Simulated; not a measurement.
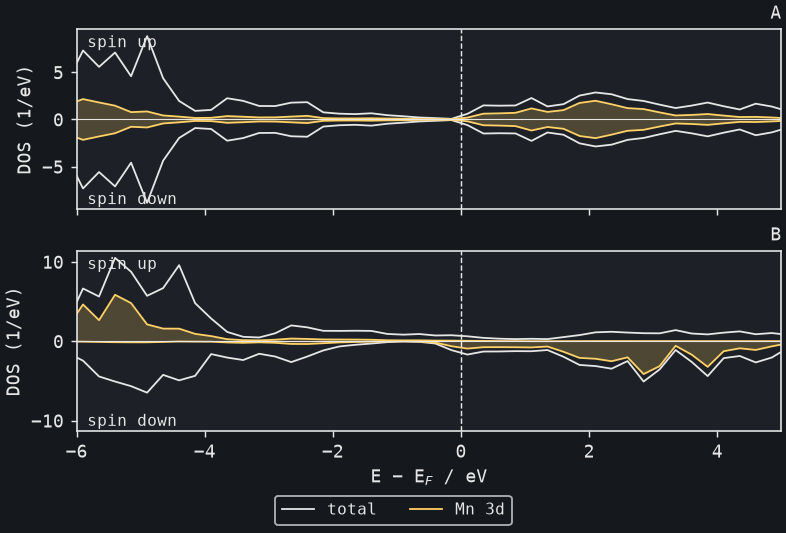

Spin-resolved densities of states of MnCuAs, space group P4/nmm (No. 129), 6 atoms in the cell, in two magnetic states on the same cell (spin down negative; each from its own Fermi level). Method: DFT with HSE06, PAW plane waves, spin-polarised, 5×5×3 k mesh, 420 eV cutoff, Methfessel-Paxton smearing of 0.085 eV.

### Which panel is which state: ferromagnetic and antiferromagnetic?

A is antiferromagnetic (net moment 0.0 μB, local moments 9.3 μB in all, metal); B is ferromagnetic (net moment 9.0 μB, local moments 9.3 μB in all, metal). Unequal spin channels mark a net moment; equal ones mean that moments cancel or are absent.

### Which of these states is lowest in energy?

The antiferromagnetic one; the ferromagnetic state lies 56 meV an atom higher. Other orders weren't compared here.

The structure was built from a prototype or by substitution, so it need not be a known phase. The atoms aren't at rest in this cell (largest force 1.1 eV/Å), so the relaxed material can differ.

Time and hardware: of two timed runs behind this (inputs of 6 atoms), the shorter needed 2.9 min of wall time and the longer 3.8 min, on 2 threads (processor not recorded). The program was a development build.
